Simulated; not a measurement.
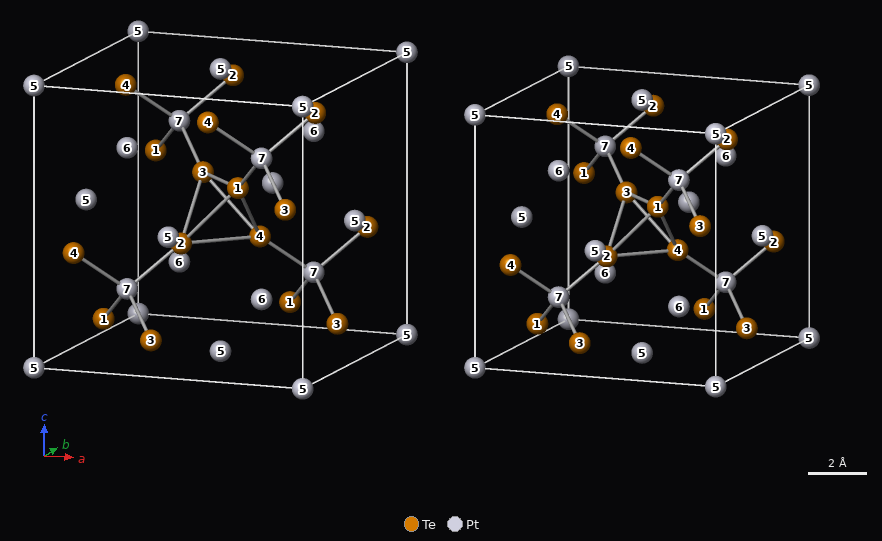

Two geometries of solid Te₄Pt₃ (a generated structure, set up in F-43m) (coarse preliminary run), drawn at one scale. One is the start of a relaxation, the other its converged end. A ball-and-stick model of the conventional cell (4 times the calculation's cell), seen slightly off an axis. Lengths and directions refer to the drawn axes.

Theory: DFT PBE, scalar-relativistic, plane waves, PAW. Set-up: plane-wave cutoff 420 eV; k-point mesh 4 × 4 × 4; occupations gaussian; smearing width 0.1 eV; no spin polarisation; cell and atoms relaxed; force threshold 0.04 eV/Å; at most 70 steps.

**Which of the two is the end point?**

The left one is the relaxed one. The energy falls by 4.553 eV per cell of the calculation in 5 accepted moves (7 points after the start). The largest force component goes from 1.3 to 0.00027 eV/Å. Pressure: 28.43 GPa at the start and 0.01 GPa at the end. At 2 points the geometry stayed and the basis and grid were re-selected for the new cell (energy shift of 52.8 meV per cell of the calculation at most each time). No atom moves by more than 0.005 Å relative to the cell. Cell: a = b = c 8.977 → 10.018 Å (+11.6 %). Volume +39.0 %. Some distances before and after: Te1–Te2 2.695 → 3.004 Å, Te1–Pt7 2.237 → 2.498 Å. The space group stays F-43m (No. 216). The run took 73 s on 1 thread of Intel(R) Xeon(R) Platinum 8259CL CPU @ 2.50GHz (Skylake/Cascade Lake) (shared host), peak memory 0.54 GiB.
